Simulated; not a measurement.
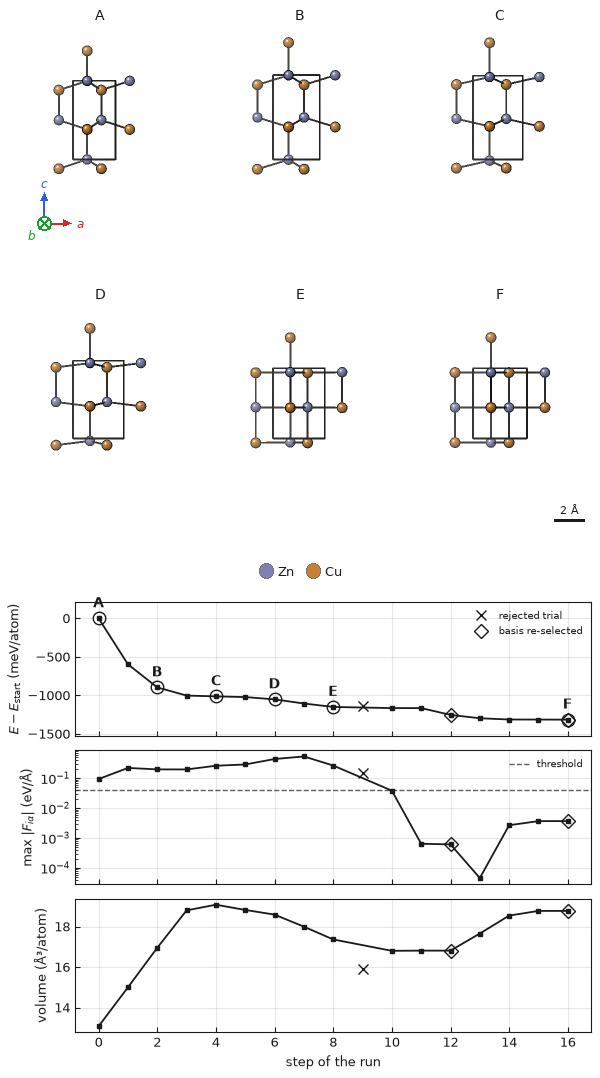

Frames of a relaxation of crystalline ZnCu (built on the wurtzite_186 type) (coarse preliminary run), marked on the history of the run. Style: ball-and-stick. Shown: the cell of the calculation, along the b axis.

Case: wurtzite type (P6_3mc, No. 186).

Computed with DFT PBE, scalar-relativistic, plane waves, PAW. Set-up: plane-wave cutoff 420 eV; k-point mesh 6 × 6 × 4; occupations gaussian; smearing width 0.1 eV; no spin polarisation; cell and atoms relaxed; force threshold 0.04 eV/Å; at most 70 steps.

> Describe the path.

After 13 accepted moves (16 points after the start) the energy has fallen by 1315 meV per atom. The largest force component goes from 0.095 to 0.0037 eV/Å. The pressure goes from 67.87 to 0.05 GPa. The line search rejected the trial step at point 9 of the run, counted from 0. The SCF was repeated twice at an unchanged geometry on a basis and grid sized afresh for the cell, which shifted the energy by 88.0 meV per atom at most. The largest moves relative to the cell, 0.28 Å, are those of Zn and Cu atoms. Largest moves by element: Cu 0.28 Å, Zn 0.28 Å. Cell: a = b 3.353 → 4.257 Å (+26.9 %), c 5.370 → 4.786 Å (−10.9 %). Volume +43.6 %. Among the contacts that change: Cu–Zn 3.318 → 2.393 Å, Cu–Zn 2.037 → 2.458 Å, Cu–Zn 2.052 → 2.392 Å. New near contacts form: Cu–Zn (3.32 → 2.39 Å). Among the angles between lasting bonds that change: Zn–Cu–Zn 108.1° → 90.0°, Cu–Zn–Cu 108.1° → 90.0°, Zn–Cu–Zn 110.8° → 120.0°. The space group (tolerance 0.01 Å) goes from P6_3mc (No. 186) to P6_3/mmc (No. 194). Energy changes below include the shifts from bases selected anew. From step 0 to 2: volume +29.6 %, energy −896 meV per atom. From step 2 to 4: Zn and Cu atoms move most (0.07 Å), volume +12.5 %, energy −117 meV per atom. From step 4 to 6: Zn and Cu atoms move most (0.09 Å), volume −2.6 %, energy −39.2 meV per atom. From step 6 to 8: Zn and Cu atoms move most (0.11 Å), volume −6.6 %, energy −98.2 meV per atom. From step 8 to 16: Zn and Cu atoms move most (0.02 Å), volume +8.1 %, energy −165 meV per atom.

| step | E − E(0), meV/atom | largest force component, eV/Å | pressure, GPa | volume, Å³/atom | note |
| --- | --- | --- | --- | --- | --- |
| 0 | 0.00 | 0.0947 | 67.87 | 13.076 |  |
| 1 | -596.75 | 0.2224 | 34.56 | 14.999 |  |
| 2 | -896.08 | 0.1990 | 15.29 | 16.952 |  |
| 3 | -1002.65 | 0.1979 | 2.03 | 18.798 |  |
| 4 | -1012.78 | 0.2633 | -1.36 | 19.079 |  |
| 5 | -1021.94 | 0.2904 | -1.23 | 18.820 |  |
| 6 | -1051.95 | 0.4420 | -4.63 | 18.589 |  |
| 7 | -1105.66 | 0.5386 | -5.64 | 17.994 |  |
| 8 | -1150.15 | 0.2679 | -5.49 | 17.364 |  |
| 9 | -1142.67 | 0.1554 | 8.36 | 15.905 | rejected |
| 10 | -1165.24 | 0.0386 | 0.19 | 16.802 |  |
| 11 | -1165.34 | 0.0006 | 0.01 | 16.811 |  |
| 12 | -1253.33 | 0.0006 | 7.87 | 16.811 | same geometry, new basis |
| 13 | -1296.86 | 0.0000 | 3.89 | 17.655 |  |
| 14 | -1313.41 | 0.0027 | 0.80 | 18.540 |  |
| 15 | -1313.97 | 0.0037 | 0.13 | 18.773 |  |
| 16 | -1315.19 | 0.0037 | 0.05 | 18.773 | same geometry, new basis |

Run time: the PBE cell relaxation behind this (4 atoms in its input) took 4.2 min on one thread (processor not recorded). The command was `dft run input.yaml --threads 1 --pin off --max-ram 2560MiB --backend cpu --events-out ev --progress --plain --runs-dir out`. The program was a development build.
